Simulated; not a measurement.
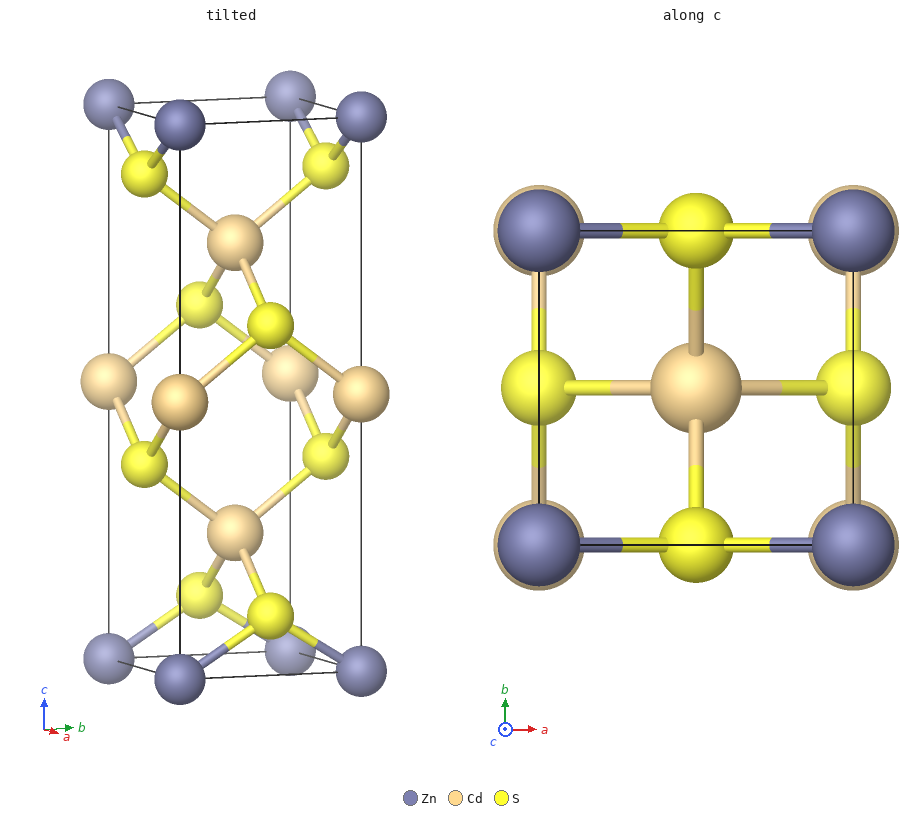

Crystal structure, ball-and-stick style, seen slightly off an axis and along the c axis. One conventional unit cell is outlined, and atoms on its boundary appear in each equivalent place. Cell: a = 4.09 Å, b = 4.09 Å, c = 11.71 Å, α = 90.00°, β = 90.00°, γ = 90.00°.

Origin of the cell: a structure type filled with these elements by a generator (whether the compound takes this form wasn't checked). Earlier steps of the study, as a rule a relaxation of our own, may have changed the cell and positions, so they can lie some per cent off the listed ones. The program was used for an electronic-structure calculation on it.

Explain the picture.

Answer. It has the composition ZnCd₃S₄. The symmetry is that of P-4m2 (No. 115), on a primitive tetragonal lattice. Counting shared atoms by their share gives 1 Zn, 3 Cd, 4 S, or 8 atoms. The Zn atoms are each bonded to four S in a distorted tetrahedral arrangement at about 2.4 Å. Cd is linked to four S in a tetrahedral arrangement at about 2.6 Å. S takes two kinds of site: 2g with four Cd in a tetrahedral arrangement at about 2.6 Å; 2g with two Zn and two Cd in a distorted tetrahedral arrangement (about 2.4 Å to Zn, 2.6 Å to Cd). The bonds build a three-dimensional framework.

All computed values are from DFT r2SCAN, scalar-relativistic, plane waves, PAW. Settings: a 500 eV plane-wave basis, k-points on an 8×8×4 grid, Gaussian smearing of 0.02 eV, no spin polarisation.

Predict the gap.

Answer. A semiconductor at this level, with a gap of 1.63 eV, direct.

What are the atomic charges by Bader's partition?

Answer. Zn +0.98 e; Cd +0.94 e; S -0.95 e.

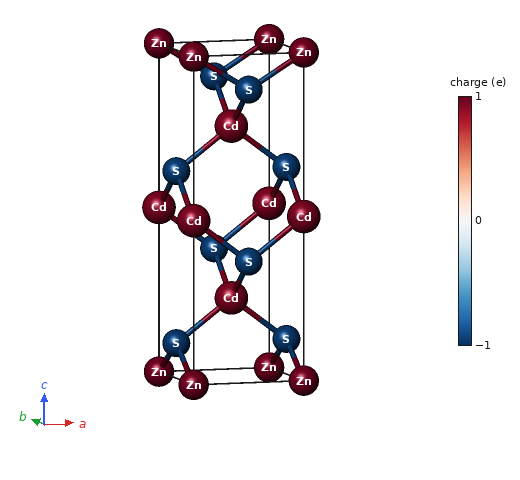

The atoms coloured by those charges. The run's cell of 8 atoms is drawn.

Can this geometry be taken as optimised?

Answer. No. The largest force is 0.03 eV/Å. The pressure is -1.6 GPa, so the cell would contract.

Timing: a run of the r2SCAN single point behind this (8 atoms in its input) took 2.3 min on 4 threads of Arm Neoverse V2, with a peak memory of 1.8 GiB. Launch command: `dft run input.yaml --threads 4 --pin off --max-ram 8192MiB --backend cpu --events-out ev --progress --plain --runs-dir out`. The host was shared, so the time is rough. The program was a development build.
